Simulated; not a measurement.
Run report: AlGaN₂, geometry relaxation (part 2 of 2)

Continued. System: AlGaN₂ (P1, 20 atoms in the cell). Method: DFT PBE, scalar-relativistic, plane waves, PAW, no spin polarisation; cutoff 420 eV, 3×3×2 k-mesh, Gaussian smearing of 0.1 eV. The structure was built on a prototype by a generator; it need not be a known phase. It belongs to a series of runs on one base structure; here: elements placed on the zinc blende lattice with unlike neighbours.

Geometry of the input (Å; fractional positions):
```
2.2228  2.2228  4.4456
-2.2228  -2.2228  4.4456
6.6684  -4.4456  2.2228
N  0.5740  0.8707  0.6015
N  0.4786  0.3695  0.7994
N  0.9689  0.8742  0.8032
N  0.3749  0.8743  0.0012
N  0.7775  0.8722  0.2005
N  0.6709  0.3724  0.4028
N  0.1720  0.8747  0.3977
N  0.0791  0.3782  0.5980
N  0.8835  0.3681  0.9994
N  0.2799  0.3782  0.1941
Al 0.2007  0.9958  0.6039
Al 0.1004  0.4979  0.7986
Al 0.7991  0.9972  0.4035
Al 0.4959  0.5015  0.0014
Al 0.9051  0.4961  0.1987
Ga 0.6013  0.9909  0.7997
Ga 0.9971  0.9977  0.0001
Ga 0.4064  0.9943  0.1979
Ga 0.2940  0.5017  0.4002
Ga 0.7047  0.4983  0.6042
```

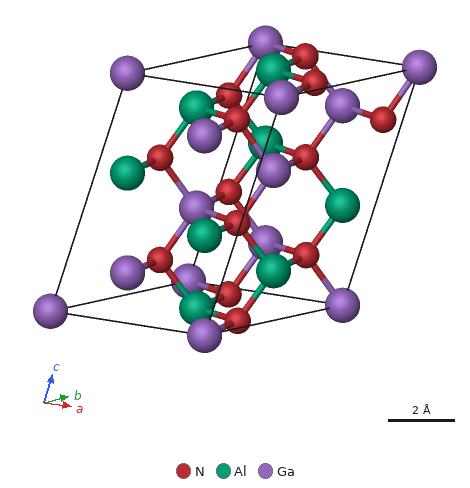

*The geometry at step 3 of the log (ball-and-stick view of the cell of the calculation, seen at an oblique angle).*

Output, continued
```
--- Forces (eV/Å), atoms counted from 1 ---
  atom   1  N     -0.00084806    -0.00018156     0.00090621
  atom   2  N     -0.00000213    -0.00010579    -0.00123727
  atom   3  N     -0.00045895     0.00001310     0.00060442
  atom   4  N     -0.00021847    -0.00129133    -0.00010676
  atom   5  N      0.00076111    -0.00077322    -0.00073908
  atom   6  N     -0.00058510    -0.00005046     0.00009783
  atom   7  N      0.00019538    -0.00058437    -0.00030793
  atom   8  N      0.00033128    -0.00135731    -0.00140449
  atom   9  N     -0.00145461    -0.00101444    -0.00064382
  atom  10  N      0.00071401    -0.00088837     0.00036064
  atom  11  Al    -0.00026227    -0.00087462     0.00033468
  atom  12  Al    -0.00015157     0.00056264    -0.00042491
  atom  13  Al     0.00039538    -0.00004527    -0.00037573
  atom  14  Al    -0.00080531    -0.00036463     0.00208633
  atom  15  Al    -0.00059354    -0.00046801    -0.00014719
  atom  16  Ga    -0.00037319     0.00239035    -0.00025978
  atom  17  Ga     0.00098821     0.00207195     0.00043159
  atom  18  Ga     0.00169003     0.00059074    -0.00074656
  atom  19  Ga    -0.00128233     0.00226902     0.00033366
  atom  20  Ga     0.00193505     0.00007405     0.00127247
  max |Σ_I F_I| component: 3.43e-5 eV/Å
--- Stress (GPa, compression-positive) ---
        0.089539      -0.004435      -0.007195
       -0.004435       0.090823       0.004731
       -0.007197       0.004728       0.156066
  P = ⅓ Tr σ = 0.1121 GPa (1.121 kbar)
--- Band table (eV; the first three rows and the last of 9) ---
  k-point 0: bands = ["-7.1420", "-6.6242", "-6.2739", "-6.1403", "-6.0167", "-5.9494", "-5.9311", "-5.9262", "-5.9077", "-5.6647", "-4.9959", "-4.9907", "-4.9742", "-4.9672", "-4.9610", "-4.9365", "-4.9230", "-4.8913", "-4.8801", "-4.8639", "-4.8556", "-4.8476", "-4.8410", "-4.8173", "-4.8065", "-4.8009", "-4.7869", "-4.3166", "-4.0340", "-3.8405", "-3.7010", "-3.6535", "-3.5007", "-3.4936", "-3.2978", "1.7874", "1.8132", "2.4193", "2.5605", "2.8491", "3.2344", "3.3375", "3.5492", "4.0859", "4.6066", "4.8455", "4.9768", "5.0344", "5.2413", "5.2823", "5.4326", "5.9555", "6.2901", "6.3318", "6.5343", "6.8329", "6.9458", "6.9609", "7.1819", "7.2377", "7.3942", "7.4497", "7.8485", "7.9367", "8.0102", "11.2712", "11.8111", "13.1412", "13.5061", "13.9056", "14.1753", "14.2528", "14.7020", "14.7228", "15.0840", "15.5248", "15.6962", "16.1147", "16.4684", "16.6483", "16.7667", "17.3695", "17.8747", "18.1916", "18.4389"]
  k-point 1: bands = ["-6.8417", "-6.4665", "-6.2808", "-6.2055", "-6.0667", "-5.9911", "-5.9469", "-5.9370", "-5.9197", "-5.6531", "-4.9958", "-4.9905", "-4.9651", "-4.9584", "-4.9375", "-4.9270", "-4.9133", "-4.9011", "-4.8784", "-4.8683", "-4.8560", "-4.8445", "-4.8301", "-4.8056", "-4.7987", "-4.7846", "-4.7253", "-4.4846", "-4.2378", "-4.0713", "-3.8075", "-3.7596", "-3.6280", "-3.5742", "-3.3922", "2.2719", "2.6588", "2.7069", "2.9159", "3.0048", "3.2300", "3.3937", "3.5151", "4.2363", "4.5656", "4.7034", "4.8534", "5.1900", "5.4829", "5.7011", "5.8516", "5.8613", "5.9489", "6.0329", "6.2492", "6.6249", "6.6811", "6.7300", "6.8664", "6.9497", "7.0790", "7.1134", "7.4466", "7.5583", "7.8657", "12.4891", "13.0415", "13.3994", "13.6805", "13.8198", "14.1507", "14.3018", "14.3577", "14.4134", "14.8577", "15.4975", "15.6269", "15.9679", "16.5540", "16.7632", "17.1290", "17.4493", "17.5137", "17.7534", "17.9861"]
  k-point 2: bands = ["-6.8417", "-6.4665", "-6.2808", "-6.2055", "-6.0666", "-5.9912", "-5.9469", "-5.9371", "-5.9196", "-5.6531", "-4.9958", "-4.9905", "-4.9652", "-4.9584", "-4.9375", "-4.9270", "-4.9133", "-4.9011", "-4.8783", "-4.8683", "-4.8560", "-4.8445", "-4.8301", "-4.8055", "-4.7987", "-4.7845", "-4.7253", "-4.4847", "-4.2377", "-4.0711", "-3.8075", "-3.7596", "-3.6280", "-3.5743", "-3.3923", "2.2719", "2.6587", "2.7070", "2.9159", "3.0048", "3.2300", "3.3938", "3.5150", "4.2366", "4.5656", "4.7032", "4.8533", "5.1900", "5.4828", "5.7011", "5.8516", "5.8615", "5.9488", "6.0330", "6.2495", "6.6247", "6.6807", "6.7301", "6.8665", "6.9499", "7.0790", "7.1136", "7.4465", "7.5581", "7.8658", "12.4891", "13.0413", "13.3994", "13.6809", "13.8198", "14.1502", "14.3014", "14.3577", "14.4136", "14.8579", "15.4980", "15.6269", "15.9680", "16.5540", "16.7632", "17.1293", "17.4494", "17.5135", "17.7534", "17.9859"]
  k-point 8: bands = ["-6.4659", "-6.3709", "-6.3347", "-6.1974", "-6.1556", "-6.0540", "-5.9801", "-5.9391", "-5.9171", "-5.7010", "-4.9796", "-4.9700", "-4.9549", "-4.9387", "-4.9254", "-4.9170", "-4.8985", "-4.8917", "-4.8870", "-4.8696", "-4.8393", "-4.8338", "-4.8167", "-4.8025", "-4.7811", "-4.7441", "-4.6655", "-4.5745", "-4.3960", "-4.3015", "-4.0446", "-3.9079", "-3.5852", "-3.5397", "-3.4486", "2.0976", "2.4028", "2.8372", "2.8965", "3.1569", "3.5048", "3.8131", "4.1604", "4.1951", "4.5093", "4.6473", "5.1044", "5.2648", "5.3866", "5.5476", "5.8305", "5.9719", "6.0410", "6.2266", "6.5195", "6.5747", "6.6110", "6.6973", "6.7606", "7.0351", "7.0918", "7.1752", "7.2759", "7.3824", "7.4157", "12.6200", "13.0560", "13.2128", "13.4824", "13.7026", "13.8881", "14.2966", "14.6108", "14.6754", "14.7291", "15.7838", "15.8380", "15.9703", "16.0901", "16.1930", "16.9149", "17.0992", "17.2099", "17.3437", "17.6950"]
--- Relaxed structure (4 steps of the walk, 4 accepted, 1 SCFs on fresh bases) ---
  F+E_penalty+E_count = -25460.57733203 eV   max|allowed force component| = 2.392e-3 eV/Å   (the final SCF, on the basis selected at the relaxed cell)
  cell:  # Å, volume = 223.8444 Å³
    - [2.2366762255057533, 2.2367019910629122, 4.4746713371984415]
    - [-2.236501094479047, -2.2367002387250223, 4.474582895516144]
    - [6.709750117124494, -4.473342146094079, 2.237444030279731]
  atoms:
    - { symbol: N, position: [0.5717300084272146, 0.8792789517796731, 0.5937751374246912] }
    - { symbol: N, position: [0.4669499094853629, 0.3790117538231869, 0.8054874066626739] }
    - { symbol: N, position: [0.9845247639341831, 0.8663007349607924, 0.7951770000076005] }
    - { symbol: N, position: [0.38030203261153417, 0.8638165823606512, 0.0002936495987132892] }
    - { symbol: N, position: [0.7794106407457329, 0.8663098014874826, 0.2054130966300564] }
    - { symbol: N, position: [0.6858748634947247, 0.36607520069382987, 0.3937576186412849] }
    - { symbol: N, position: [0.16520315622394682, 0.8792980616514976, 0.40681770538303846] }
    - { symbol: N, position: [0.07935199663205716, 0.3660776475853311, 0.6068352275144652] }
    - { symbol: N, position: [0.8713609584243001, 0.38179306177682826, 1.0003045135504767] }
    - { symbol: N, position: [0.27213422888410566, 0.37900586530531993, 0.1951059668665259] }
    - { symbol: Al, position: [0.20032732806535714, 0.9976957575248626, 0.6007949909693276] }
    - { symbol: Al, position: [0.09966434184766632, 0.49764482933295107, 0.8020654812479067] }
    - { symbol: Al, position: [0.8008169133986689, 0.9977080823434846, 0.39980205420126963] }
    - { symbol: Al, position: [0.5015029282368251, 0.4969778740832107, 0.0003044383403074367] }
    - { symbol: Al, position: [0.901427610222066, 0.49763887382244687, 0.19854088135407236] }
    - { symbol: Ga, position: [0.6017427428465623, 0.9978905315392306, 0.79844142220572] }
    - { symbol: Ga, position: [1.0005380690274865, 0.9979275273246997, 0.00029698601352181806] }
    - { symbol: Ga, position: [0.3998936724133326, 0.9978954567127643, 0.2021573834992642] }
    - { symbol: Ga, position: [0.30035429431379507, 0.49774419409078513, 0.4008740799995909] }
    - { symbol: Ga, position: [0.700928211565075, 0.4977334459009717, 0.5997257357894926] }
```

Trajectory as extended XYZ (Å, eV, eV/Å), 5 frames, from step=1 to step=5
```
20
Lattice="2.2228 2.2228 4.4456 -2.2228 -2.2228 4.4456 6.6684 -4.4456 2.2228" Properties=species:S:1:pos:R:3:forces:R:3 step=1 energy=-25459.88861 pressure_GPa=4.56
N     3.3514   -3.3335    7.7595   -1.3041  -0.0064  -0.0097
N     5.5731   -3.3112    5.5470    0.0149  -1.4594  -0.0126
N     5.5663   -3.3601    9.9786    0.0355   1.9064   0.2007
N    -1.1022   -1.1152    5.5560    0.4065   0.7807  -0.9102
N     1.1264   -1.1017    7.7794    1.3732  -0.0915  -0.1284
N     3.3500   -1.1272    5.5337   -0.0560   1.3305   0.4075
N     1.0900   -3.3299    5.5372    0.4078  -1.4628   0.5218
N     3.3232   -3.3234    3.3621    1.7736  -0.0495  -0.6007
N     7.8103   -3.2976    7.7855   -1.2320  -1.0813   0.4839
N     1.0757   -1.0814    3.3573   -0.2436  -0.3460  -0.5755
Al    2.2599   -4.4523    6.6615   -0.6359   0.1100  -0.1257
Al    4.4415   -4.4339    4.4348    0.4636   0.0400   0.2557
Al    2.2500   -2.2340    8.8826   -0.5575   0.0086   0.0429
Al   -0.0034   -0.0186    4.4369    0.0449   0.8270   0.3044
Al    2.2344    0.0256    6.6712    0.1218  -0.2987  -0.3290
Ga    4.4666   -4.4209    8.8558   -0.3139  -0.6615   0.3200
Ga   -0.0007   -0.0017    8.8685    0.3617  -0.0195   0.3053
Ga    0.0131   -2.1867    6.6669   -0.1725  -0.6265   0.2129
Ga    2.2073   -2.2408    4.4271   -0.0379   0.7922   0.4335
Ga    4.4881   -2.2271    6.6911   -0.4501   0.3078  -0.7966
20
Lattice="2.2330 2.2305 4.4667 -2.2293 -2.2338 4.4665 6.6926 -4.4632 2.2377" Properties=species:S:1:pos:R:3:forces:R:3 step=2 energy=-25460.39779 pressure_GPa=1.49
N     3.3318   -3.3439    7.8121   -0.7160   0.0436  -0.0210
N     5.5879   -3.3672    5.5872    0.0977  -0.7070  -0.1556
N     5.5885   -3.3293   10.0465    0.0265   0.8814   0.0503
N    -1.0878   -1.0940    5.5658    0.1813   0.2482  -0.4219
N     1.1514   -1.1110    7.8046    0.7437  -0.0343   0.0520
N     3.3561   -1.0806    5.5730   -0.0593   0.5774   0.1965
N     1.1178   -3.3795    5.5649    0.2108  -0.6746   0.3593
N     3.3737   -3.3504    3.3668    0.9748   0.0899  -0.3424
N     7.8118   -3.3412    7.8292   -0.5696  -0.6087   0.1674
N     1.0819   -1.1085    3.3552   -0.1019  -0.0998  -0.3348
Al    2.2563   -4.4620    6.7057   -0.3336  -0.0427  -0.1450
Al    4.4731   -4.4610    4.4613    0.0831  -0.0222   0.1780
Al    2.2436   -2.2315    8.9300   -0.1550   0.0058  -0.1028
Al    0.0174   -0.0185    4.4438   -0.1372   0.5690   0.3941
Al    2.2323    0.0258    6.6955    0.1175  -0.2780  -0.1222
Ga    4.4737   -4.4458    8.9270   -0.0977  -0.2648   0.0865
Ga    0.0033   -0.0085    8.9212    0.2027   0.1499   0.1089
Ga    0.0200   -2.2169    6.6860   -0.1264  -0.3193   0.1188
Ga    2.2421   -2.2420    4.4587   -0.1150   0.3388   0.1680
Ga    4.4845   -2.2320    6.7065   -0.2266   0.1475  -0.2342
20
Lattice="2.2357 2.2382 4.4727 -2.2387 -2.2364 4.4733 6.7140 -4.4773 2.2334" Properties=species:S:1:pos:R:3:forces:R:3 step=3 energy=-25460.56131 pressure_GPa=-0.13
N     3.2969   -3.3442    7.8171   -0.0102  -0.0185  -0.0011
N     5.6030   -3.4077    5.5838    0.0038  -0.0148  -0.0099
N     5.5995   -3.2945   10.0549    0.0077   0.0156  -0.0014
N    -1.0815   -1.0818    5.5650   -0.0074  -0.0027   0.0017
N     1.1817   -1.1135    7.8200    0.0119   0.0100  -0.0008
N     3.3578   -1.0477    5.5846   -0.0047   0.0230   0.0057
N     1.1331   -3.4175    5.5812   -0.0195  -0.0068  -0.0012
N     3.4305   -3.3573    3.3480    0.0299  -0.0126   0.0006
N     7.8103   -3.3807    7.8389   -0.0176  -0.0218   0.0172
N     1.0706   -1.1121    3.3490   -0.0090  -0.0014  -0.0076
Al    2.2478   -4.4725    6.7014    0.0061  -0.0071  -0.0022
Al    4.4934   -4.4807    4.4637    0.0024  -0.0030  -0.0106
Al    2.2416   -2.2294    8.9382   -0.0037   0.0038  -0.0017
Al    0.0109    0.0092    4.4664    0.0071   0.0130   0.0052
Al    2.2350    0.0150    6.7015   -0.0072   0.0045  -0.0092
Ga    4.4724   -4.4605    8.9378   -0.0059   0.0063   0.0031
Ga    0.0047    0.0057    8.9384    0.0083   0.0063   0.0074
Ga    0.0168   -2.2417    6.7030    0.0113  -0.0104   0.0053
Ga    2.2496   -2.2370    4.4653   -0.0140   0.0195   0.0011
Ga    4.4789   -2.2294    6.7012    0.0106  -0.0028  -0.0015
20
Lattice="2.2367 2.2367 4.4747 -2.2365 -2.2367 4.4746 6.7097 -4.4733 2.2374" Properties=species:S:1:pos:R:3:forces:R:3 step=4 energy=-25460.56227 pressure_GPa=0.01
N     3.2963   -3.3441    7.8212   -0.0010  -0.0001   0.0010
N     5.6014   -3.4065    5.5876    0.0001  -0.0005  -0.0013
N     5.6000   -3.2927   10.0609   -0.0005   0.0003   0.0006
N    -1.0793   -1.0828    5.5676   -0.0002  -0.0012  -0.0003
N     1.1841   -1.1132    7.8236    0.0010  -0.0009  -0.0007
N     3.3574   -1.0461    5.5881   -0.0006   0.0003   0.0001
N     1.1326   -3.4171    5.5840    0.0003  -0.0009  -0.0003
N     3.4305   -3.3559    3.3509    0.0006  -0.0015  -0.0014
N     7.8069   -3.3797    7.8455   -0.0015  -0.0012  -0.0004
N     1.0701   -1.1118    3.3501    0.0005  -0.0008   0.0004
Al    2.2479   -4.4710    6.7049   -0.0003  -0.0008   0.0002
Al    4.4916   -4.4781    4.4673   -0.0002   0.0005  -0.0005
Al    2.2424   -2.2288    8.9423    0.0003   0.0000  -0.0005
Al    0.0123    0.0088    4.4685   -0.0008  -0.0003   0.0020
Al    2.2354    0.0150    6.7045   -0.0007  -0.0004  -0.0003
Ga    4.4715   -4.4578    8.9442   -0.0003   0.0023  -0.0001
Ga    0.0080    0.0045    8.9431    0.0010   0.0021   0.0005
Ga    0.0191   -2.2419    6.7069    0.0017   0.0006  -0.0007
Ga    2.2484   -2.2347    4.4681   -0.0012   0.0023   0.0005
Ga    4.4786   -2.2283    6.7054    0.0019   0.0001   0.0013
20
Lattice="2.2367 2.2367 4.4747 -2.2365 -2.2367 4.4746 6.7097 -4.4733 2.2374" Properties=species:S:1:pos:R:3:forces:R:3 step=5 energy=-25460.57733 pressure_GPa=0.11
N     3.2963   -3.3441    7.8212   -0.0008  -0.0002   0.0009
N     5.6014   -3.4065    5.5876    0.0000  -0.0001  -0.0012
N     5.6000   -3.2927   10.0609   -0.0005   0.0000   0.0006
N    -1.0793   -1.0828    5.5676   -0.0002  -0.0013  -0.0001
N     1.1841   -1.1132    7.8236    0.0008  -0.0008  -0.0007
N     3.3574   -1.0461    5.5881   -0.0006  -0.0001   0.0001
N     1.1326   -3.4171    5.5840    0.0002  -0.0006  -0.0003
N     3.4305   -3.3559    3.3509    0.0003  -0.0014  -0.0014
N     7.8069   -3.3797    7.8455   -0.0015  -0.0010  -0.0006
N     1.0701   -1.1118    3.3501    0.0007  -0.0009   0.0004
Al    2.2479   -4.4710    6.7049   -0.0003  -0.0009   0.0003
Al    4.4916   -4.4781    4.4673   -0.0002   0.0006  -0.0004
Al    2.2424   -2.2288    8.9423    0.0004   0.0000  -0.0004
Al    0.0123    0.0088    4.4685   -0.0008  -0.0004   0.0021
Al    2.2354    0.0150    6.7045   -0.0006  -0.0005  -0.0001
Ga    4.4715   -4.4578    8.9442   -0.0004   0.0024  -0.0003
Ga    0.0080    0.0045    8.9431    0.0010   0.0021   0.0004
Ga    0.0191   -2.2419    6.7069    0.0017   0.0006  -0.0007
Ga    2.2484   -2.2347    4.4681   -0.0013   0.0023   0.0003
Ga    4.4786   -2.2283    6.7054    0.0019   0.0001   0.0013
```

Time and hardware: the PBE cell relaxation behind this (20 atoms in its input) needed 14 s of wall time on 4 threads of Intel Xeon 6975P-C (Granite Rapids), with a peak memory of 0.79 GiB. Command: `dft run input.yaml --threads 4 --pin off --max-ram 9216MiB --backend cpu --events-out ev --progress --plain --runs-dir out`. The host was shared with other jobs. The program was a development build.
